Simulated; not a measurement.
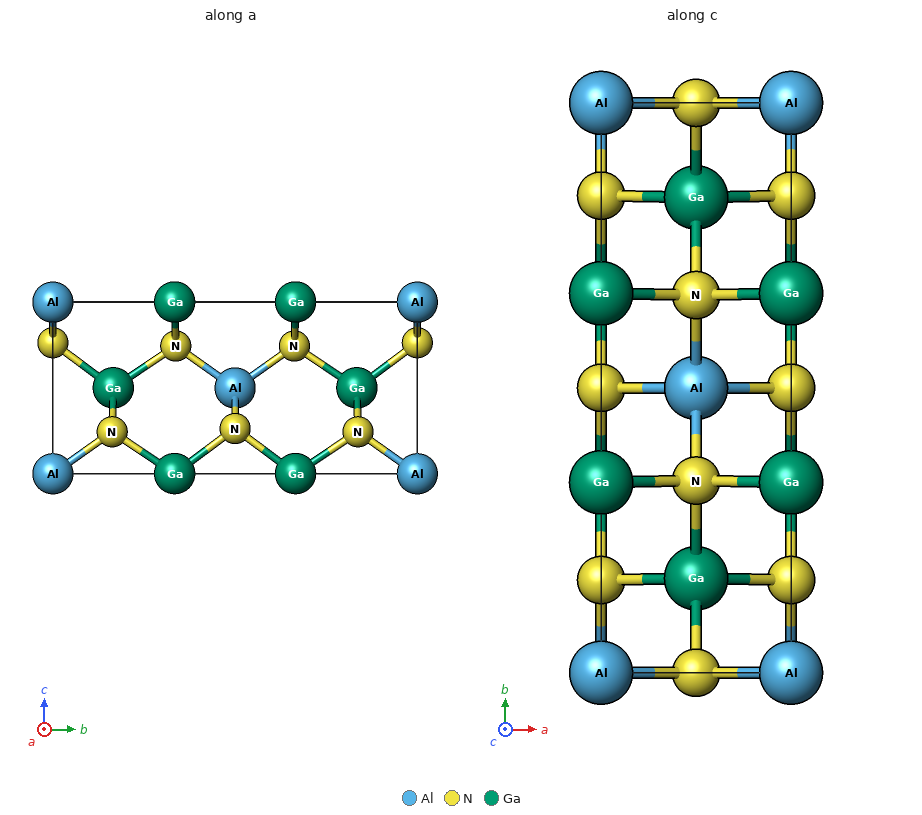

Ball-and-stick representation of a periodic structure, projected along the a axis and along the c axis. The lines enclose the conventional unit cell; boundary atoms appear with their images.

AlGa2N3, space group Imm2 (No. 44), a = 3.15 Å, b = 9.45 Å, c = 4.45 Å, α = 90.00°, β = 90.00°, γ = 90.00°.

Theory: difference of finished runs, DFT, r2SCAN, plane waves, PAW. Numerical settings: plane-wave cutoff 500 eV.

**Predict the gap.**

A semiconductor at this level, with a gap of 2.96 eV.

The cell started as a structure type filled with these elements by a generator (whether the compound takes this form wasn't checked). Earlier steps of the study may have refined or changed the cell and positions. A calculation with the program used it as input.
